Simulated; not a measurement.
# Metal on semiconductor: Si/SnSe2/Ca, part 3 of 6

Wanted: barrier heights, local density of states and T(E) for Si/SnSe2/Ca. The semiconductor is Si diamond(111), undoped, with its far face capped by hydrogen, and the metal is Ca fcc(111), with SnSe2 1T layers between them (two layers in the relaxed core). After relaxation the nearest pair at the metal is Ca–Se at 2.76 Å, along the normal. The common net has a side of 3.84 Å, which strains the semiconductor by -0.7 %, the layer between by +0.0 % and the metal by -1.6 %, against typed lattice constants near PBE's. The first steps treat the bulk crystals alone.

PBE+D3(BJ) DFT, plane waves, PAW files (the session's first sound run).

So far: Starting point; The strained electrode, 6 atoms, electrode Si diamond(111); The strained electrode, 3 atoms, electrode Ca fcc(111).

### Step 4. Relaxing the interfaces

System of this step: Si/SnSe2/Ca. The cell holds 18 atoms: 6 Si, 4 Se, 2 Sn, 5 Ca and 1 H. Its edges and angles: a = 3.840 Å, b = 3.840 Å, c = 51.154 Å, α = 90.0°, β = 90.0°, γ = 120.0°. Vacuum lies along c.

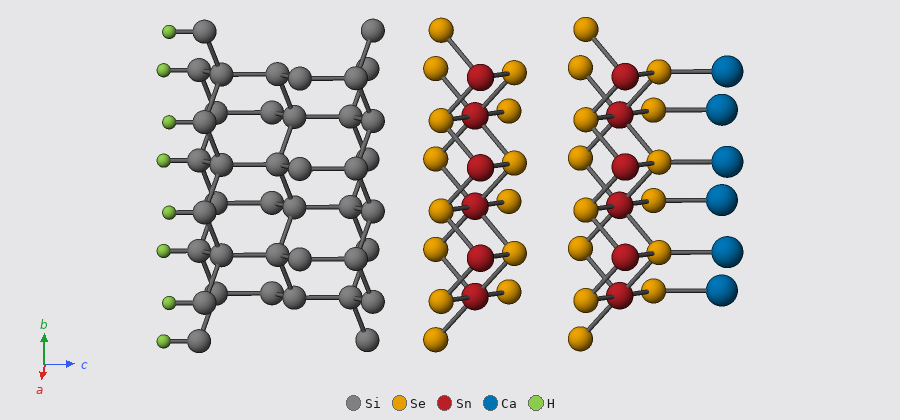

The cell of this step (silicon grey, selenium orange, tin red, calcium blue, hydrogen green). Drawn is a stretch of 24 Å of the 37 Å that the atoms span along c, seen along the normal of the bc plane, with neighbouring cells across it.

The bonds at the contact set its dipole, and with it the barrier heights, so the interface is relaxed first in a short slab. The dipole correction removes the field between the unlike outer faces.

Contents of input.yaml:

```yaml
crystal:
  lattice:
    - [3.84, 0.0, 0.0]
    - [-1.92, 3.3255375505, 0.0]
    - [0.0, 0.0, 51.1540324894]
  atoms:
    - { symbol: Si, position: [0.0, 0.0, 0.1563904078] }
    - { symbol: Si, position: [0.33333333, 0.66666667, 0.1719025638] }
    - { symbol: Si, position: [0.33333333, 0.66666667, 0.2184390321] }
    - { symbol: Si, position: [0.66666667, 0.33333333, 0.2339511882] }
    - { symbol: Si, position: [0.66666667, 0.33333333, 0.2804876564] }
    - { symbol: Si, position: [0.0, 0.0, 0.2959998125] }
    - { symbol: Se, position: [0.0, 0.0, 0.3526913353] }
    - { symbol: Sn, position: [0.66666667, 0.33333333, 0.3837739288] }
    - { symbol: Se, position: [0.33333333, 0.66666667, 0.4148565224] }
    - { symbol: Se, position: [0.0, 0.0, 0.4727209732] }
    - { symbol: Sn, position: [0.66666667, 0.33333333, 0.5038035668] }
    - { symbol: Se, position: [0.33333333, 0.66666667, 0.5348861603] }
    - { symbol: Ca, position: [0.33333333, 0.66666667, 0.5915776831] }
    - { symbol: Ca, position: [0.66666667, 0.33333333, 0.6545856604] }
    - { symbol: Ca, position: [0.0, 0.0, 0.7175936377] }
    - { symbol: Ca, position: [0.33333333, 0.66666667, 0.780601615] }
    - { symbol: Ca, position: [0.66666667, 0.33333333, 0.8436095922] }
    - { symbol: H, position: [0.0, 0.0, 0.1270672063] }
kpoints:
  mp_grid: { grid: [8, 8, 1] }
scf:
  occupations: { method: fermi_dirac, width: 0.1 }
  max_iter: 150
hamiltonian:
  xc: pbe
  dispersion: d3bj
efield:
  axis: 3
  dipole_correction: true
relax:
  f_tol: 0.04
  max_steps: 60
output:
  forces: true
```

Run with:

```console
$ dft run input.yaml --threads 4 --pin off --max-ram 16384MiB --backend cpu --events-out ev --progress --plain --runs-dir out
```

Numbers of over 12 decimals in the logs are rounded to 6 here.

The program printed:

```text
[...]
Crystal: 18 atoms, lattice volume = 653.240 Å³
Basis set: ecut = 420 eV, 12771 PW (Γ), exchange–correlation on 54×54×720 points (8 copies of the dense FFT grid, shifted against one another)
Bands: 102, of which v1, the nominal top of the filled ones, is band 84 counted from 1 (83 counted from 0)
Symmetry: 6 space group operations
[...]
k-points: 10 of 64 (time reversal used)
[...]
SCF iter   1: F=—  HF=-46846.234997 eV  |F-HF|=—  |Δ(HF+E_count)|=         —  Δρ=6.47e-3  dr2=7.05e1  ethr=1.77e-3  p=0.025 e·Å  D=6.85e-3 V/Å  ΔV_dip=-0.35 eV  dr2_dipole=6.92e1  V_vac-E_F(+/−)=3.10/3.47 eV  ⟨swp⟩=17.5  Hψ=6463  notcnv=0
efield: sawtooth ramp at fractional position 0.9353 (placed from the atoms, in the widest stretch of the axis that holds none; the zero of the levels goes with the place), width 0.1000; the density the first Hamiltonian is built on has a dipole p = 0.025 e·Å; the dipole correction subtracts the counter field D = 6.85e-3 V/Å, which shifts the + side's vacuum level by -0.35 eV against the − side's; the planar-averaged density in the ramp window peaks in size at 7.7e-4 e/Å³
[...]
SCF iter   2: F=—  HF=-46845.895938 eV  |F-HF|=—  |Δ(HF+E_count)|=   3.39e-1  Δρ=1.91e-3  dr2=8.02e-1  ethr=1.77e-3  p=0.106 e·Å  D=2.93e-2 V/Å  ΔV_dip=-1.50 eV  dr2_dipole=8.82e-1  V_vac-E_F(+/−)=2.99/4.50 eV  ⟨swp⟩=5.0  Hψ=1469  notcnv=0
[...]
SCF iter   7: F=-46845.872143 eV  HF=-46845.872175 eV  |F-HF|=3.23e-5  |Δ(HF+E_count)|=   1.87e-6  Δρ=1.99e-5  dr2=2.75e-5  ethr=2.40e-8  p=0.075 e·Å  D=2.08e-2 V/Å  ΔV_dip=-1.07 eV  dr2_dipole=6.98e-6  V_vac-E_F(+/−)=3.02/4.10 eV  ⟨swp⟩=3.0  Hψ=3251  notcnv=0
WARN: efield: at this solve's end the planar-averaged density reaches 5.76e-4 e/Å³ inside the ramp window [0.9158, 0.0549] (bound 1e-5 e/Å³); the window's nearer edge stands 3.69 Å from this solve's nearest atom along the axis. Its work functions, free energy, forces, stress, dipole, levels and responses can be off, and this figure does not tell by how much. The cell may have no vacuum along `efield.axis`. A short vacuum, a low `basis.ecutwfc` or `basis.ecutrho_ratio` and negative occupations (`scf.occupations.method`) can put density there. See the manual's quickstart, § The vacuum guard
WARN: dispersion: an atom stands within reach of a switch of its C6 between two reference coordination numbers of its element: through that C6 alone, e_disp changes by 0.025 eV or more while the distances to its neighbours run over a stretch of 0.05 Å that contains this geometry (sites counted from 0 in the run's list of atoms or, in a supercell that it derives, in that cell's: here a list of 18) — site 5 (Si): coordination number 3.411 (about 3.26 to 3.56 with every neighbour 0.05 Å farther or nearer), switch near 3.404 between the references 3.868 (weight 0.51) and 2.941 (weight 0.49), e_disp changing by some 0.03 eV. [rest of the remark cut]
SCF 1 converged in 7 iterations: F = -46845.872143 eV  dr2 = 2.75e-5
[...]
relax step   1: F+E_penalty+E_count = -46845.87214291 eV  Δ(F+E_penalty+E_count) = +0.000e0 eV  max|allowed force component| = 1.277e0 eV/Å  Δτ_max = 0.0000 Å  (7 SCF iters, dr2 threshold 4.00e-5 eV, accepted)
[...]
SCF iter   1: F=—  HF=-46846.219520 eV  |F-HF|=—  |Δ(HF+E_count)|=         —  Δρ=4.33e-3  dr2=3.42e0  ethr=1.73e-3  p=0.075 e·Å  D=2.08e-2 V/Å  ΔV_dip=-1.06 eV  dr2_dipole=1.83e0  V_vac-E_F(+/−)=3.08/4.16 eV  ⟨swp⟩=1.0  Hψ=3691  notcnv=0
efield: sawtooth ramp at fractional position 0.9353 (handed on by an earlier solve), width 0.1000; the density the first Hamiltonian is built on has a dipole p = 0.075 e·Å; the dipole correction subtracts the counter field D = 2.08e-2 V/Å, which shifts the + side's vacuum level by -1.06 eV against the − side's; the planar-averaged density in the ramp window peaks in size at 5.2e-4 e/Å³
[...]
SCF iter   2: F=—  HF=-46846.137973 eV  |F-HF|=—  |Δ(HF+E_count)|=   8.15e-2  Δρ=1.25e-3  dr2=8.72e-2  ethr=1.73e-3  p=0.059 e·Å  D=1.65e-2 V/Å  ΔV_dip=-0.84 eV  dr2_dipole=3.29e-2  V_vac-E_F(+/−)=3.00/3.86 eV  ⟨swp⟩=2.2  Hψ=1169  notcnv=0
[...]
SCF iter   7: F=-46846.131811 eV  HF=-46846.131813 eV  |F-HF|=1.59e-6  |Δ(HF+E_count)|=   1.49e-6  Δρ=1.11e-5  dr2=2.31e-6  ethr=2.65e-8  p=0.072 e·Å  D=1.98e-2 V/Å  ΔV_dip=-1.02 eV  dr2_dipole=7.49e-8  V_vac-E_F(+/−)=3.01/4.04 eV  ⟨swp⟩=4.3  Hψ=3080  notcnv=0
[...]
SCF 2 converged in 7 iterations: F = -46846.131811 eV  dr2 = 2.31e-6
[...]
relax step   2: F+E_penalty+E_count = -46846.13181142 eV  Δ(F+E_penalty+E_count) = -2.597e-1 eV  max|allowed force component| = 7.979e-1 eV/Å  Δτ_max = 0.1948 Å  (7 SCF iters, dr2 threshold 1.00e-4 eV, accepted)
[...]
SCF iter   7: F=-46846.394203 eV  HF=-46846.394236 eV  |F-HF|=3.29e-5  |Δ(HF+E_count)|=   3.87e-5  Δρ=2.97e-5  dr2=3.75e-5  ethr=2.38e-8  p=0.081 e·Å  D=2.25e-2 V/Å  ΔV_dip=-1.15 eV  dr2_dipole=3.63e-8  V_vac-E_F(+/−)=3.00/4.16 eV  ⟨swp⟩=3.8  Hψ=4019  notcnv=0
[...]
SCF 3 converged in 7 iterations: F = -46846.394203 eV  dr2 = 3.75e-5
relax step   3: F+E_penalty+E_count = -46846.39420316 eV  Δ(F+E_penalty+E_count) = -2.624e-1 eV  max|allowed force component| = 8.072e-1 eV/Å  Δτ_max = 0.1963 Å  (7 SCF iters, dr2 threshold 3.98e-5 eV, accepted)
[...]
relax step   4: F+E_penalty+E_count = -46846.53224548 eV  Δ(F+E_penalty+E_count) = -1.380e-1 eV  max|allowed force component| = 3.776e-1 eV/Å  Δτ_max = 0.2000 Å  (7 SCF iters, dr2 threshold 1.00e-4 eV, accepted)
[...]
relax step   5: F+E_penalty+E_count = -46846.52803880 eV  Δ(F+E_penalty+E_count) = +4.207e-3 eV  max|allowed force component| = 1.133e0 eV/Å  Δτ_max = 0.1949 Å  (8 SCF iters, dr2 threshold 3.12e-5 eV, rejected (line search))
[...]
relax step   6: F+E_penalty+E_count = -46846.55898180 eV  Δ(F+E_penalty+E_count) = -2.674e-2 eV  max|allowed force component| = 7.241e-2 eV/Å  Δτ_max = 0.0952 Å  (10 SCF iters, accepted)
[...]
relax step   7: F+E_penalty+E_count = -46846.57038909 eV  Δ(F+E_penalty+E_count) = -1.141e-2 eV  max|allowed force component| = 3.288e-2 eV/Å  Δτ_max = 0.0978 Å  (10 SCF iters, accepted)
[...]
relax step   8: F+E_penalty+E_count = -46846.58433061 eV  Δ(F+E_penalty+E_count) = -1.394e-2 eV  max|allowed force component| = 1.897e-2 eV/Å  Δτ_max = 0.1463 Å  (10 SCF iters, accepted)
[...]
SCF iter  11: F=-46846.590440 eV  HF=-46846.590440 eV  |F-HF|=1.99e-9  |Δ(HF+E_count)|=   3.42e-8  Δρ=1.06e-6  dr2=2.75e-8  ethr=5.99e-11  p=0.091 e·Å  D=2.51e-2 V/Å  ΔV_dip=-1.28 eV  dr2_dipole=2.88e-11  V_vac-E_F(+/−)=2.95/4.24 eV  ⟨swp⟩=4.2  Hψ=3249  notcnv=0
[...]
SCF 9 converged in 11 iterations: F = -46846.590440 eV  dr2 = 2.75e-8
relax step   9: F+E_penalty+E_count = -46846.59044032 eV  Δ(F+E_penalty+E_count) = -6.110e-3 eV  max|allowed force component| = 2.851e-2 eV/Å  Δτ_max = 0.1948 Å  (11 SCF iters, accepted)
SCF converged after 11 iterations
Free energy (F): -46846.590440 eV
[...]
Internal energy: -46846.282390 eV  (E = F + TS)
E sigma→0 (E₀):  -46846.436415 eV
Entropy (-TS):   -0.308051 eV (-17.114 meV/atom)
Fermi energy:    4.039772 eV
Dipole field:    D = 0.025091 V/Å  (p = 0.090581 e·Å, saw-weighted, corrected)
Work function:   Φ+ = 2.9543 eV (in doubt: plateau slope 2.0e-2 eV/Å)   Φ− = 4.2413 eV
Levels:          The Fermi level and band energies are counted from a zero that moves with the ramp; work functions are not
Vacuum region:   at the solve's end the planar-averaged density reaches 1.18e-4 e/Å³ inside the ramp window [0.9158, 0.0549] (bound 1e-5 e/Å³)
[...]
--- Forces (eV/Å), atoms counted from 1 ---
  atom   1  Si     0.00000000    -0.00000000     0.00059783
  atom   2  Si     0.00000000     0.00000000     0.00111493
  atom   3  Si     0.00000000    -0.00000000    -0.00414373
  atom   4  Si     0.00000000     0.00000000     0.00440512
  atom   5  Si     0.00000000    -0.00000000     0.00204328
  atom   6  Si     0.00000000     0.00000000     0.00060342
  atom   7  Se     0.00000000    -0.00000000     0.01018140
  atom   8  Sn     0.00000000     0.00000000    -0.02851862
  atom   9  Se     0.00000000     0.00000000    -0.00518808
  atom  10  Se     0.00000000    -0.00000000     0.00670859
  atom  11  Sn    -0.00000000     0.00000000     0.00375438
  atom  12  Se    -0.00000000    -0.00000000     0.01566934
  atom  13  Ca     0.00000000    -0.00000000    -0.00063768
  atom  14  Ca    -0.00000000    -0.00000000    -0.00576639
  atom  15  Ca    -0.00000000    -0.00000000     0.00544713
  atom  16  Ca     0.00000000     0.00000000    -0.00363721
  atom  17  Ca    -0.00000000     0.00000000    -0.00079498
  atom  18  H      0.00000000     0.00000000    -0.00191434
  max |Σ_I F_I| component: 7.56e-5 eV/Å
--- Relaxed structure (9 steps of the walk, 8 accepted, 0 SCFs on fresh bases) ---
  F+E_penalty+E_count = -46846.59044032 eV   max|allowed force component| = 2.851e-2 eV/Å
  atoms:
    - { symbol: Si, position: [0, 0, 0.167351] }
    - { symbol: Si, position: [0.333333, 0.666667, 0.182258] }
    - { symbol: Si, position: [0.333333, 0.666667, 0.228136] }
    - { symbol: Si, position: [0.666667, 0.333333, 0.243377] }
    - { symbol: Si, position: [0.666667, 0.333333, 0.289313] }
    - { symbol: Si, position: [0, 0, 0.303989] }
    - { symbol: Se, position: [0, 0, 0.349208] }
    - { symbol: Sn, position: [0.666667, 0.333333, 0.384945] }
    - { symbol: Se, position: [0.333333, 0.666667, 0.415966] }
    - { symbol: Se, position: [0, 0, 0.467270] }
    - { symbol: Sn, position: [0.666667, 0.333333, 0.498230] }
    - { symbol: Se, position: [0.333333, 0.666667, 0.531788] }
    - { symbol: Ca, position: [0.333333, 0.666667, 0.585665] }
    - { symbol: Ca, position: [0.666667, 0.333333, 0.646216] }
    - { symbol: Ca, position: [0, 0, 0.706987] }
    - { symbol: Ca, position: [0.333333, 0.666667, 0.768124] }
    - { symbol: Ca, position: [0.666667, 0.333333, 0.828163] }
    - { symbol: H, position: [0, 0, 0.137953] }
```

Wall time 2.4 min (4 threads of Arm Neoverse V2, shared host); peak memory 1.8 GiB.

Relaxation path:

| step | energy less that of the first step (eV) | largest force component (eV/Å) |
| --- | --- | --- |
| 1 | 0.0000 | 1.2766 |
| 2 | -0.2597 | 0.7979 |
| 3 | -0.5221 | 0.8072 |
| 4 | -0.6601 | 0.3776 |
| 5 | -0.6559 | 1.1328 |
| 6 | -0.6868 | 0.0724 |
| 7 | -0.6982 | 0.0329 |
| 8 | -0.7122 | 0.0190 |
| 9 | -0.7183 | 0.0285 |

Relaxation step 5 was tried and not accepted.

Forces are held to the 6 operations that the run works with; a distortion that breaks them can't arise in this run.

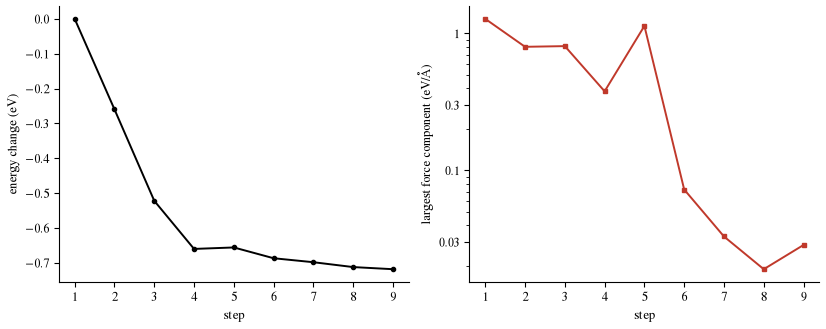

Energy and largest force along the relaxation.

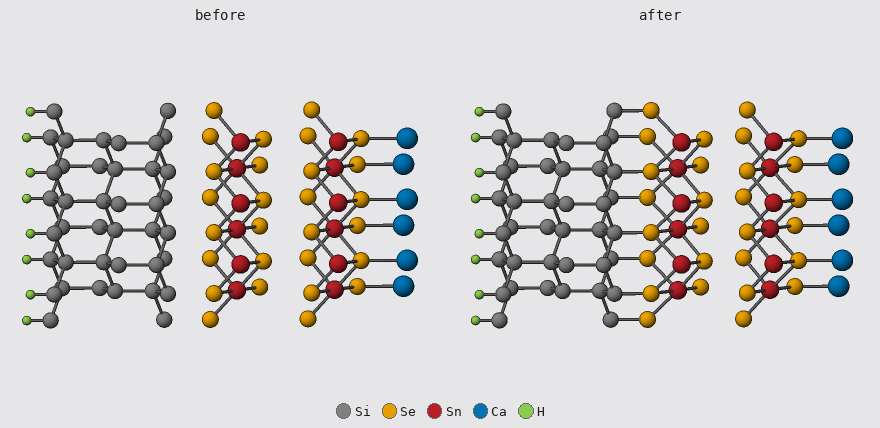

The structure before and after the relaxation, drawn at the same scale. Drawn is a stretch of 24 Å of the 37 Å that the atoms span along c, seen along the normal of the bc plane, with neighbouring cells across it.

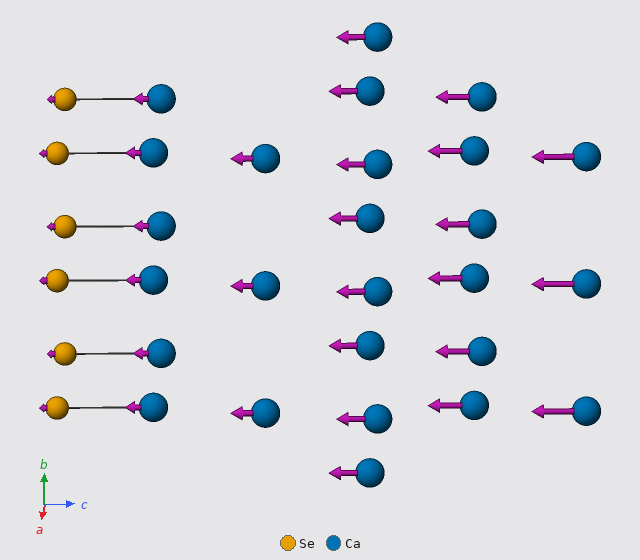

Displacements in the relaxation, exaggerated; the longest in the cell stands for 0.79 Å. Drawn is a stretch of 16 Å of the 37 Å that the atoms span along c, seen along the normal of the bc plane, with neighbouring cells across it.

The atoms that moved most (Å):

| atom | dx | dy | dz | length |
| --- | --- | --- | --- | --- |
| Ca17 | 0.000 | 0.000 | -0.790 | 0.790 |
| Ca16 | 0.000 | 0.000 | -0.638 | 0.638 |
| Si1 | 0.000 | 0.000 | 0.561 | 0.561 |
| H18 | 0.000 | 0.000 | 0.557 | 0.557 |
| Ca15 | 0.000 | 0.000 | -0.543 | 0.543 |
| Si2 | 0.000 | 0.000 | 0.530 | 0.530 |
| Si3 | 0.000 | 0.000 | 0.496 | 0.496 |
| Si4 | 0.000 | 0.000 | 0.482 | 0.482 |

This step gave:

```yaml
free_energy: -46846.5904 eV
fermi_energy: 4.040 eV
```

The largest force component on a free atom ends at 0.029 eV/Å. At one or more of this run's solves the program warned of density in the dipole ramp over its bound, where dipole, forces and levels can be off.

[end of part 3 of 6]

[Logs are printed without paths, hosts, clocks, repeated set-up lines and the standing remarks that a program may print on its own settings, such as how far it seeks lower states.]

[Hosts, paths, dates, database ids (printed as entryN), source tags and the programs' standing remarks are cut or masked in the printed files.]
